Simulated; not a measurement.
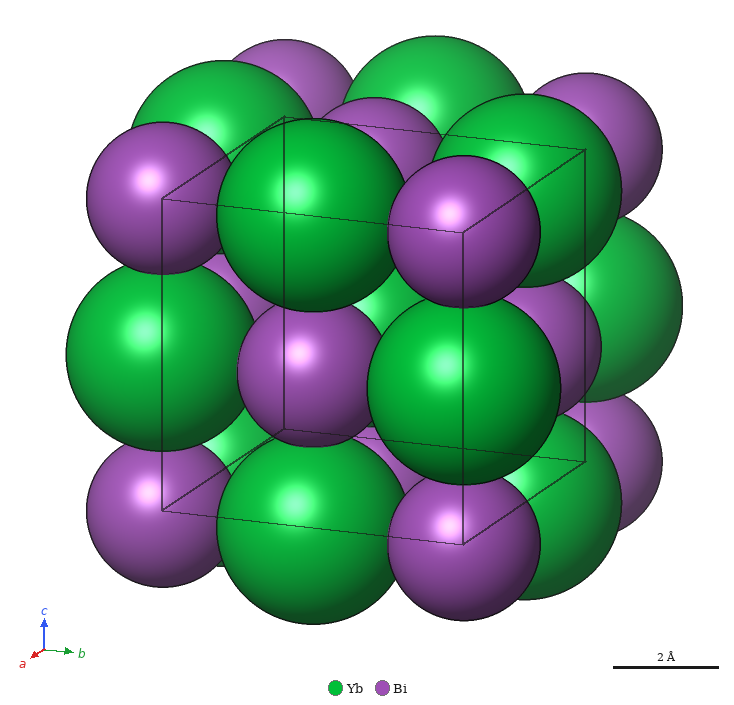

The image is a space-filling drawing of a crystal, viewed slightly off an axis. One conventional unit cell is outlined, and atoms on its boundary appear in each equivalent place.

YbBi, rock salt (NaCl type), space group Fm-3m (No. 225), a = 6.228 Å, b = 6.228 Å, c = 6.228 Å, α = 90.00°, β = 90.00°, γ = 90.00°. The starting point was a structure type filled with these elements by a generator (whether the compound takes this form wasn't checked). Earlier steps of the study, as a rule a relaxation of our own, may have changed the cell and positions, so they can lie some per cent off the listed ones. The program was used for an electronic-structure calculation on it.

This one geometry was computed with an electronic-structure code (DFT, plane waves, PAW) at three levels of theory: LDA with spin-orbit coupling, LDA and LDA+U (U_eff = 4.00 eV on Yb f).

How does the band gap change with the level of theory?

All levels give a metal.

Collect the results in a table.

| level | cutoff (eV) | k-mesh of the run's cell | gap (eV) | pressure (GPa) |
| --- | --- | --- | --- | --- |
| LDA with spin-orbit coupling | 420 | 8×8×8 | metal | -1.5 |
| LDA | 420 | 8×8×8 | metal | -1.3 |
| LDA+U (U_eff = 4.00 eV on Yb f) | 420 | 8×8×8 | metal | -0.1 |

Gaps are taken on the k-mesh, the band path or extra points of each run.

Wall times with 2 atoms in the input: LDA single point, 2.4 s; LDA+U single point, 7.9 s; LDA single point with spin-orbit coupling, 29 min. They ran on 4 threads of Intel Xeon at 2.5 GHz (Skylake/Cascade Lake). Each time covers all that its run computed. The hosts were shared, and the program was a development build.
